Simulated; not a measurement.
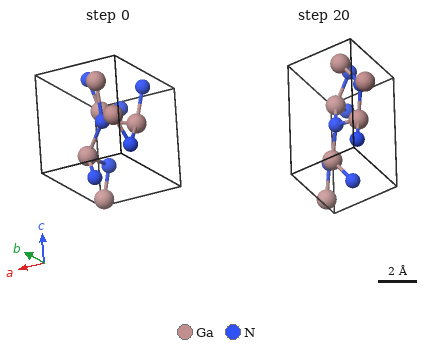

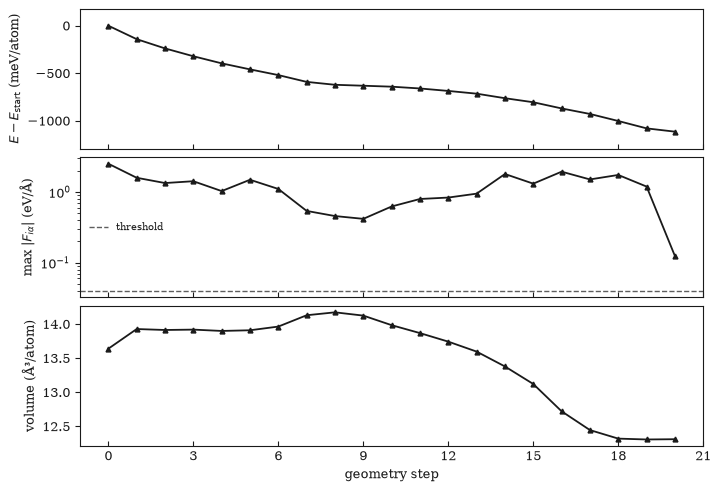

First and last geometry of a relaxation of an amorphous cell of composition GaN (coarse preliminary run), with the history of the run. A ball-and-stick model of the cell of the calculation, seen from a free direction.

Case: atoms packed at random at 1.16 times the crystal's volume.

Method: DFT PBE, scalar-relativistic, plane waves, PAW. Set-up: plane-wave cutoff 420 eV; k-point mesh 3 × 3 × 3; occupations gaussian; smearing width 0.1 eV; no spin polarisation; cell and atoms relaxed; force threshold 0.04 eV/Å; at most 70 steps.

> What do the curves and the structures tell?

The run was cut off at its time limit before it had confirmed the relaxation, so the last structure need not be the relaxed one. A Ga atom moves most relative to the cell: 1.68 Å along [−2 0 1]. Largest moves by element: Ga 1.68 Å, N 1.65 Å. The volume changes by −9.7 %, with a 5.356 → 4.967 Å (−7.3 %), b 5.442 → 5.272 Å (−3.1 %), c 5.647 → 6.131 Å (+8.6 %), α 86.4° → 82.7°, β 85.5° → 91.9°, γ 91.6° → 111.9°. Near-neighbour distances that change, for instance: Ga–N 4.748 → 1.996 Å, Ga–N 3.812 → 2.017 Å, Ga–N 3.746 → 1.995 Å, Ga–N 3.555 → 1.987 Å. New bonds form, among them: Ga–N (2.56 → 1.93 Å), Ga–N (2.57 → 2.03 Å), Ga–N (2.61 → 1.94 Å), Ga–N (3.13 → 2.03 Å). Bonds break, among them: Ga–N (1.86 → 3.19 Å), Ga–N (2.19 → 3.34 Å), Ga–N (2.23 → 3.61 Å). Bond angles that change, for instance: N–Ga–N 79.8° → 122.4°, Ga–N–Ga 145.5° → 107.1°, Ga–N–Ga 89.0° → 124.3°. Over 20 geometry steps the energy falls by 1114 meV per atom. The largest force component goes from 2.5 to 0.12 eV/Å. Pressure: 4.18 GPa at the start and 0.29 GPa at the end.

Limits of the set-up: the periodic images lie only 5.4 Å apart, so the values are limited by the cell's size.

Timing: the PBE cell relaxation behind this (12 atoms in its input) was stopped at its time limit after 7.3 min of wall time on 2 threads of Intel Xeon at 2.5 GHz (Skylake/Cascade Lake), with a peak memory of 0.52 GiB. The command was `dft run input.yaml --threads 2 --pin off --max-ram 5120MiB --backend cpu --events-out ev --progress --plain --runs-dir out`. The host was shared with other jobs. The program was a development build.
